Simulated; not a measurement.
**SrBr2: geometry relaxation (part 2 of 2)**

The same run, continued: SrBr2 (6 atoms in the cell); DFT, PBEsol, plane waves, PAW, no spin polarisation; cutoff 420 eV, 6×6×2 k-mesh, Fermi–Dirac smearing of 0.03 eV. The structure was built on a prototype by a generator.

Geometry of the input (Å; fractional positions):
```
4.0347  0.0000  0.0000
-2.0174  3.4942  0.0000
0.0000  0.0000  13.8188
Sr 0.3333  0.6667  0.2500
Sr 0.6667  0.3333  0.7500
Br 0.6667  0.3333  0.3925
Br 0.6667  0.3333  0.1075
Br 0.3333  0.6667  0.8925
Br 0.3333  0.6667  0.6075
```

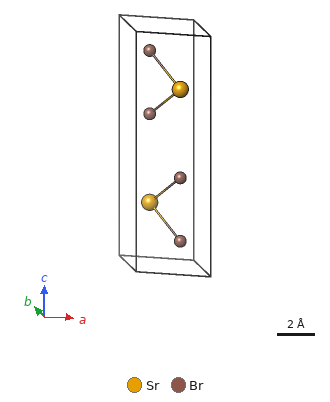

*The geometry at step 3 of the log (ball-and-stick view of the cell of the calculation, seen slightly off an axis).*

**The program's output, continued**
```
relax step   5: F+E_penalty+E_count = -17942.24914643 eV  Δ(F+E_penalty+E_count) = -2.584e-4 eV  max|allowed force component| = 5.492e-3 eV/Å  Δτ_max = 0.0076 Å  P = -0.014 GPa  Ω = 218.608 Å³  energy of the carried Pulay correction = -1.480e-3 eV  (6 SCF iters, dr2 threshold 6.76e-9 eV, accepted)
Crystal: 6 atoms, lattice volume = 219.547 Å³
Basis set: ecut = 420 eV, 4287 PW (Γ), exchange–correlation on 54×54×192 points (8 copies of the dense FFT grid, shifted against one another)
iter 1 solved again at ethr=1.19e-6 eV; its pass at ethr=3.10e-3 eV (dr2=5.72e-4 eV) is discarded
SCF iter   1: F=—  HF=-17942.249276 eV  |F-HF|=—  |Δ(HF+E_count)|=         —  Δρ=2.61e-4  dr2=4.69e-4  ethr=1.19e-6  ⟨swp⟩=3.0  Hψ=2737  notcnv=0
preconditioner: auto → Resta (q_TF=auto, 2.118 Å⁻¹)  ε∞=2.7  [insulator: Δε(μ)=3.683 eV  Ē_g=12.835 eV  σ=0.030 eV  W_gap=1.00  n_scr=38 (ndim 8)  ℏωp=16.6 eV  f_vac=0.062  D(μ)=0.00/eV (n_scr^D=0)  ε∞_Penn≈2.7]
SCF iter   2: F=—  HF=-17942.249155 eV  |F-HF|=—  |Δ(HF+E_count)|=   1.21e-4  Δρ=1.18e-4  dr2=5.65e-5  ethr=9.78e-7  ⟨swp⟩=2.0  Hψ=585  notcnv=0
SCF iter   3: F=—  HF=-17942.249121 eV  |F-HF|=—  |Δ(HF+E_count)|=   3.48e-5  Δρ=3.98e-5  dr2=5.39e-6  ethr=1.18e-7  ⟨swp⟩=2.0  Hψ=579  notcnv=0
SCF iter   4: F=—  HF=-17942.249127 eV  |F-HF|=—  |Δ(HF+E_count)|=   6.60e-6  Δρ=7.77e-6  dr2=2.02e-7  ethr=1.12e-8  ⟨swp⟩=2.5  Hψ=692  notcnv=0
SCF iter   5: F=—  HF=-17942.249264 eV  |F-HF|=—  |Δ(HF+E_count)|=   1.37e-4  Δρ=2.44e-6  dr2=1.46e-8  ethr=4.21e-10  ⟨swp⟩=2.0  Hψ=672  notcnv=0
SCF iter   6: F=—  HF=-17942.249264 eV  |F-HF|=—  |Δ(HF+E_count)|=   4.65e-8  Δρ=4.84e-7  dr2=5.41e-10  ethr=3.05e-11  ⟨swp⟩=2.3  Hψ=664  notcnv=0
SCF iter   7: F=-17942.249264 eV  HF=-17942.249264 eV  |F-HF|=1.78e-10  |Δ(HF+E_count)|=   2.21e-9  Δρ=8.42e-8  dr2=3.30e-11  ethr=1.00e-12  ⟨swp⟩=8.0  Hψ=2536  notcnv=0
SCF 6 converged in 7 iterations: F = -17942.249264 eV  dr2 = 3.30e-11
relax step   6: F+E_penalty+E_count = -17942.24926384 eV  Δ(F+E_penalty+E_count) = -1.174e-4 eV  max|allowed force component| = 2.449e-3 eV/Å  Δτ_max = 0.0085 Å  P = -0.014 GPa  Ω = 219.547 Å³  energy of the carried Pulay correction = -1.535e-3 eV  (7 SCF iters, accepted)
Basis set: ecut = 420 eV, 4287 PW (Γ), exchange–correlation on 60×60×192 points (8 copies of the dense FFT grid, shifted against one another)
Initial wavefunctions: pseudopotential atomic-orbital guess (no wavefunctions were taken with the density)
iter 1 solved again at ethr=8.49e-7 eV; its pass at ethr=3.10e-3 eV (dr2=4.08e-4 eV) is discarded
SCF iter   1: F=—  HF=-17942.250951 eV  |F-HF|=—  |Δ(HF+E_count)|=         —  Δρ=8.27e-5  dr2=1.95e-6  ethr=8.49e-7  ⟨swp⟩=4.1  Hψ=4191  notcnv=0
preconditioner: auto → Resta (q_TF=auto, 2.118 Å⁻¹)  ε∞=2.7  [insulator: Δε(μ)=3.678 eV  Ē_g=12.833 eV  σ=0.030 eV  W_gap=1.00  n_scr=38 (ndim 8)  ℏωp=16.6 eV  f_vac=0.060  D(μ)=0.00/eV (n_scr^D=0)  ε∞_Penn≈2.7]
SCF iter   2: F=—  HF=-17942.250703 eV  |F-HF|=—  |Δ(HF+E_count)|=   2.48e-4  Δρ=4.37e-5  dr2=5.17e-7  ethr=4.06e-9  ⟨swp⟩=2.7  Hψ=795  notcnv=0
SCF iter   3: F=—  HF=-17942.250706 eV  |F-HF|=—  |Δ(HF+E_count)|=   2.79e-6  Δρ=1.45e-6  dr2=3.14e-9  ethr=1.08e-9  ⟨swp⟩=2.0  Hψ=644  notcnv=0
SCF iter   4: F=—  HF=-17942.250706 eV  |F-HF|=—  |Δ(HF+E_count)|=   2.78e-9  Δρ=4.02e-7  dr2=1.40e-10  ethr=6.55e-12  ⟨swp⟩=2.1  Hψ=768  notcnv=0
SCF iter   5: F=-17942.250706 eV  HF=-17942.250706 eV  |F-HF|=1.46e-11  |Δ(HF+E_count)|=  1.93e-10  Δρ=4.72e-8  dr2=5.20e-12  ethr=1.00e-12  ⟨swp⟩=10.8  Hψ=2789  notcnv=0
SCF 7 converged in 5 iterations: F = -17942.250706 eV  dr2 = 5.20e-12
relax step   7: F+E_penalty+E_count = -17942.25070557 eV  Δ(F+E_penalty+E_count) = -1.442e-3 eV  max|allowed force component| = 2.734e-3 eV/Å  Δτ_max = 0.0000 Å  P = -0.013 GPa  Ω = 219.547 Å³  stress off target by 1.55e-2 GPa  SCF on the basis re-selected at this cell (its energy is not comparable with the rows above)  (5 SCF iters)
basis re-selected at this cell: Δ(F+E_penalty+E_count) = -1.442e-3 eV, ΔP = +0.001 GPa vs the last step (what re-selecting the basis moved, of the pressure what is left beyond the Pulay correction that the steps carried, after the strain that the cell walked since its last selection, with what the two solves' SCF thresholds leave and, on support functions, any second-order correction that the steps lacked; it is no measure of the basis error at this ecutwfc). The dense FFT grid was sized anew with the basis: this SCF ran on 30×30×96 points, the steps before it on 27×27×96, so part of this shift can come from that change (see relax.cell in the input reference). This SCF's stress stands 1.55e-2 GPa from its target on what of the cell is left free (relax.cell.stress_tol is 5.00e-2 GPa) and its largest allowed force component is 2.73e-3 eV/Å (relax.f_tol is 1.00e-2 eV/Å): within both
SCF converged after 5 iterations
Free energy (F): -17942.250706 eV
Harris-Foulkes:  -17942.250706 eV  (|F-HF|=1.46e-11)
Internal energy: -17942.250706 eV  (E = F + TS)
E sigma→0 (E₀):  -17942.250706 eV
Fermi energy:    4.141850 eV
--- Per-component energies (eV) ---
  E_band       = -347.461219
  E_kinetic    = 1025.226358
  E_local      = -2681.066728  (includes V_loc(G=0)·N_el)
  E_nonlocal   = 689.173981
  E_hartree    = 744.802702
  E_xc         = -1391.101002
  E_vxc        = -740.402202  (∫ρ·V_xc dr)
  E_paw        = -14100.397717  (= ΣΔE_a)
  E_vpaw       = -129.997998  (= ΣTr[D̂ρ^β])
  E_aug_tail   = -0.000003  (compensation charges beyond the density's cutoff)
  E_ewald      = -2229.526073
  E_core_change = 0.637776  (= ΣΔE_core)
  E_smearing   = -0.000000  (= −TS)
  E_closure    = 0.000000  (closes the sum)
  Σ components = -17942.250706   (vs F -17942.250706, Δ=0.00e0)
--- Forces (eV/Å), atoms counted from 1 ---
  atom   1  Sr     0.00000000    -0.00000000    -0.00000000
  atom   2  Sr    -0.00000000     0.00000000     0.00000000
  atom   3  Br     0.00000000    -0.00000000    -0.00273354
  atom   4  Br     0.00000000    -0.00000000     0.00273354
  atom   5  Br    -0.00000000     0.00000000    -0.00273354
  atom   6  Br    -0.00000000     0.00000000     0.00273354
  max |Σ_I F_I| component: 2.31e-17 eV/Å
--- Stress (GPa, compression-positive) ---
       -0.015458       0.000000       0.000000
       -0.000000      -0.015458       0.000000
        0.000000       0.000000      -0.007046
  P = ⅓ Tr σ = -0.0127 GPa (-0.127 kbar)
--- Band table (eV; the first three rows and the last of 14) ---
  k-point 0: bands = ["-31.2551", "-31.2551", "-13.4668", "-13.4600", "-13.2696", "-13.2696", "-13.2696", "-13.2696", "-11.0135", "-10.9117", "-10.5046", "-10.3973", "-0.3637", "0.2181", "1.2410", "1.2410", "1.3214", "1.3214", "1.3232", "1.4905", "1.4905", "1.5927", "1.5927", "2.2980", "5.9757", "6.7217", "7.4998", "7.8152", "8.0570", "8.0570"]
  k-point 1: bands = ["-31.2551", "-31.2551", "-13.4635", "-13.4635", "-13.2696", "-13.2696", "-13.2696", "-13.2696", "-10.9678", "-10.9678", "-10.4458", "-10.4458", "-0.1351", "-0.1351", "1.2737", "1.2737", "1.2737", "1.2737", "1.5491", "1.5491", "1.5491", "1.5491", "1.8563", "1.8563", "6.3500", "6.3500", "7.6104", "7.6104", "8.1341", "8.1341"]
  k-point 2: bands = ["-31.2523", "-31.2523", "-13.4246", "-13.4191", "-13.3637", "-13.3628", "-13.2811", "-13.2811", "-10.9031", "-10.8125", "-10.5363", "-10.4422", "-0.2011", "0.2724", "0.9045", "0.9399", "1.0711", "1.2381", "1.2432", "1.3492", "1.3647", "1.4940", "1.6480", "2.2202", "6.5827", "6.6693", "7.4262", "7.6719", "7.9291", "8.2700"]
  k-point 13: bands = ["-31.2425", "-31.2425", "-13.5825", "-13.5825", "-13.3892", "-13.3892", "-13.2657", "-13.2657", "-10.6328", "-10.6328", "-10.5309", "-10.5309", "0.3864", "0.3864", "0.4137", "0.4137", "0.4498", "0.4498", "0.7609", "0.7609", "1.1874", "1.1874", "1.8117", "1.8117", "6.6422", "6.6422", "8.3219", "8.3219", "9.4943", "9.4943"]
--- Relaxed structure (6 steps of the walk, 6 accepted, 1 SCFs on fresh bases) ---
  F+E_penalty+E_count = -17942.25070557 eV   max|allowed force component| = 2.734e-3 eV/Å   (the final SCF, on the basis selected at the relaxed cell)
  cell:  # Å, volume = 219.5473 Å³
    - [4.297795328122829, 0.0, -4.360200108484665e-18]
    - [-2.1488976640614146, 3.7219999344204466, 2.1801000542423317e-18]
    - [-1.493360112701677e-17, -3.6727582754989645e-33, 13.724801085634965]
  atoms:
    - { symbol: Sr, position: [0.33333333333333337, 0.6666666666666667, 0.25] }
    - { symbol: Sr, position: [0.6666666666666667, 0.33333333333333337, 0.7499999999999999] }
    - { symbol: Br, position: [0.6666666666666667, 0.33333333333333337, 0.3796664449559494] }
    - { symbol: Br, position: [0.6666666666666667, 0.33333333333333337, 0.12033355504405058] }
    - { symbol: Br, position: [0.33333333333333337, 0.6666666666666667, 0.8796664449559494] }
    - { symbol: Br, position: [0.33333333333333337, 0.6666666666666667, 0.6203335550440505] }
```

**File rho_z.tsv**
```
# z_ang	rho[e/angstrom^3]
# format = dft-planar-average/11
# lattice	4.297795328	0.000000000	-0.000000000
# lattice	-2.148897664	3.721999934	0.000000000
# lattice	-0.000000000	-0.000000000	13.724801086
# sites	6
# site	38	-0.000000000	2.481333290	3.431200271
# site	38	2.148897664	1.240666645	10.293600814
# site	35	2.148897664	1.240666645	5.210846436
# site	35	2.148897664	1.240666645	1.651554107
# site	35	-0.000000000	2.481333290	12.073246979
# site	35	-0.000000000	2.481333290	8.513954650
0.000000	2.197889e-2
0.142967	2.425781e-2
0.285933	3.149190e-2
0.428900	4.487463e-2
0.571867	6.632495e-2
0.714833	9.784170e-2
0.857800	1.392384e-1
1.000767	1.848098e-1
1.143733	2.237551e-1
1.286700	2.478376e-1
1.429667	2.584999e-1
1.572633	2.634362e-1
1.715600	2.681731e-1
1.858567	2.728708e-1
2.001533	2.729109e-1
2.144500	2.620959e-1
2.287467	2.407330e-1
2.430434	2.205866e-1
2.573400	2.186407e-1
2.716367	2.454455e-1
2.859334	2.965921e-1
3.002300	3.525746e-1
3.145267	3.914977e-1
3.288234	4.069491e-1
3.431200	4.094658e-1
3.574167	4.069491e-1
3.717134	3.914977e-1
3.860100	3.525746e-1
4.003067	2.965921e-1
4.146034	2.454455e-1
4.289000	2.186407e-1
4.431967	2.205866e-1
4.574934	2.407330e-1
4.717900	2.620959e-1
4.860867	2.729109e-1
5.003834	2.728708e-1
5.146800	2.681731e-1
5.289767	2.634362e-1
5.432734	2.584999e-1
5.575700	2.478376e-1
5.718667	2.237551e-1
5.861634	1.848098e-1
6.004600	1.392384e-1
6.147567	9.784170e-2
6.290534	6.632495e-2
6.433501	4.487463e-2
6.576467	3.149190e-2
6.719434	2.425781e-2
6.862401	2.197889e-2
7.005367	2.425781e-2
7.148334	3.149190e-2
7.291301	4.487463e-2
7.434267	6.632495e-2
7.577234	9.784170e-2
7.720201	1.392384e-1
7.863167	1.848098e-1
8.006134	2.237551e-1
8.149101	2.478376e-1
8.292067	2.584999e-1
8.435034	2.634362e-1
8.578001	2.681731e-1
8.720967	2.728708e-1
8.863934	2.729109e-1
9.006901	2.620959e-1
9.149867	2.407330e-1
9.292834	2.205866e-1
9.435801	2.186407e-1
9.578767	2.454455e-1
9.721734	2.965921e-1
9.864701	3.525746e-1
10.007667	3.914977e-1
10.150634	4.069491e-1
10.293601	4.094658e-1
10.436567	4.069491e-1
10.579534	3.914977e-1
10.722501	3.525746e-1
10.865468	2.965921e-1
11.008434	2.454455e-1
11.151401	2.186407e-1
11.294368	2.205866e-1
11.437334	2.407330e-1
11.580301	2.620959e-1
11.723268	2.729109e-1
11.866234	2.728708e-1
12.009201	2.681731e-1
12.152168	2.634362e-1
12.295134	2.584999e-1
12.438101	2.478376e-1
12.581068	2.237551e-1
12.724034	1.848098e-1
12.867001	1.392384e-1
13.009968	9.784170e-2
13.152934	6.632495e-2
13.295901	4.487463e-2
13.438868	3.149190e-2
13.581834	2.425781e-2
```

**Trajectory as extended XYZ (Å, eV, eV/Å), 7 frames, from step=1 to step=7**
```
6
Lattice="4.0347 0.0000 0.0000 -2.0174 3.4942 0.0000 0.0000 0.0000 13.8188" Properties=species:S:1:pos:R:3:forces:R:3 step=1 energy=-17941.83821 pressure_GPa=0.53
Sr    0.0000    2.3294    3.4547    0.0000   0.0000   0.0000
Sr    2.0174    1.1647   10.3641    0.0000   0.0000   0.0000
Br    2.0174    1.1647    5.4244    0.0000   0.0000  -0.6510
Br    2.0174    1.1647    1.4850    0.0000   0.0000   0.6510
Br    0.0000    2.3294   12.3338    0.0000   0.0000  -0.6510
Br    0.0000    2.3294    8.3944    0.0000   0.0000   0.6510
6
Lattice="4.2306 0.0000 0.0000 -2.1153 3.6638 0.0000 0.0000 0.0000 13.3303" Properties=species:S:1:pos:R:3:forces:R:3 step=2 energy=-17942.21643 pressure_GPa=1.20
Sr    0.0000    2.4425    3.3326    0.0000   0.0000   0.0000
Sr    2.1153    1.2213    9.9977    0.0000   0.0000   0.0000
Br    2.1153    1.2213    5.0979    0.0000   0.0000   0.1569
Br    2.1153    1.2213    1.5673    0.0000   0.0000  -0.1569
Br    0.0000    2.4425   11.7630    0.0000   0.0000   0.1569
Br    0.0000    2.4425    8.2324    0.0000   0.0000  -0.1569
6
Lattice="4.2821 0.0000 0.0000 -2.1410 3.7084 0.0000 0.0000 0.0000 13.4959" Properties=species:S:1:pos:R:3:forces:R:3 step=3 energy=-17942.24665 pressure_GPa=0.25
Sr    0.0000    2.4722    3.3740    0.0000   0.0000   0.0000
Sr    2.1410    1.2361   10.1220    0.0000   0.0000   0.0000
Br    2.1410    1.2361    5.1514    0.0000   0.0000   0.0185
Br    2.1410    1.2361    1.5966    0.0000   0.0000  -0.0185
Br    0.0000    2.4722   11.8994    0.0000   0.0000   0.0185
Br    0.0000    2.4722    8.3445    0.0000   0.0000  -0.0185
6
Lattice="4.2981 0.0000 0.0000 -2.1490 3.7222 0.0000 0.0000 0.0000 13.5940" Properties=species:S:1:pos:R:3:forces:R:3 step=4 energy=-17942.24889 pressure_GPa=0.02
Sr    0.0000    2.4815    3.3985    0.0000   0.0000   0.0000
Sr    2.1490    1.2407   10.1955    0.0000   0.0000   0.0000
Br    2.1490    1.2407    5.1770    0.0000   0.0000  -0.0041
Br    2.1490    1.2407    1.6200    0.0000   0.0000   0.0041
Br    0.0000    2.4815   11.9740    0.0000   0.0000  -0.0041
Br    0.0000    2.4815    8.4170    0.0000   0.0000   0.0041
6
Lattice="4.2994 0.0000 0.0000 -2.1497 3.7234 0.0000 0.0000 0.0000 13.6557" Properties=species:S:1:pos:R:3:forces:R:3 step=5 energy=-17942.24915 pressure_GPa=-0.01
Sr    0.0000    2.4823    3.4139    0.0000   0.0000   0.0000
Sr    2.1497    1.2411   10.2418    0.0000   0.0000   0.0000
Br    2.1497    1.2411    5.1930    0.0000   0.0000  -0.0055
Br    2.1497    1.2411    1.6348    0.0000   0.0000   0.0055
Br    0.0000    2.4823   12.0209    0.0000   0.0000  -0.0055
Br    0.0000    2.4823    8.4627    0.0000   0.0000   0.0055
6
Lattice="4.2978 0.0000 0.0000 -2.1489 3.7220 0.0000 0.0000 0.0000 13.7248" Properties=species:S:1:pos:R:3:forces:R:3 step=6 energy=-17942.24926 pressure_GPa=-0.01
Sr    0.0000    2.4813    3.4312    0.0000   0.0000   0.0000
Sr    2.1489    1.2407   10.2936    0.0000   0.0000   0.0000
Br    2.1489    1.2407    5.2108    0.0000   0.0000  -0.0024
Br    2.1489    1.2407    1.6516    0.0000   0.0000   0.0024
Br    0.0000    2.4813   12.0732    0.0000   0.0000  -0.0024
Br    0.0000    2.4813    8.5140    0.0000   0.0000   0.0024
6
Lattice="4.2978 0.0000 0.0000 -2.1489 3.7220 0.0000 0.0000 0.0000 13.7248" Properties=species:S:1:pos:R:3:forces:R:3 step=7 energy=-17942.25071 pressure_GPa=-0.01
Sr    0.0000    2.4813    3.4312    0.0000   0.0000   0.0000
Sr    2.1489    1.2407   10.2936    0.0000   0.0000   0.0000
Br    2.1489    1.2407    5.2108    0.0000   0.0000  -0.0027
Br    2.1489    1.2407    1.6516    0.0000   0.0000   0.0027
Br    0.0000    2.4813   12.0732    0.0000   0.0000  -0.0027
Br    0.0000    2.4813    8.5140    0.0000   0.0000   0.0027
```

**Summary**

| quantity | value |
| --- | --- |
| outcome | converged |
| space group (tolerance 0.01 Å) | P6₃/mmc (194) |
| electrons treated | 48 |
| free energy | −17942.2507 eV |
| Fermi energy | 4.142 eV |
| gap on the k-point mesh | 3.68 eV |
| pressure | −0.01 GPa |
| final volume | 219.55 Å³ |
| largest force (length of the vector) at the end | 0.003 eV/Å |
| final cell | a = 4.298 Å, b = 4.298 Å, c = 13.725 Å, α = 90.00°, β = 90.00°, γ = 120.00° |
| hardware | 2 threads of AMD EPYC (Zen 3), 32 GiB of memory available, shared host |
| wall time | 13 s (CPU time 24 s) |
| peak memory | 0.54 GiB |
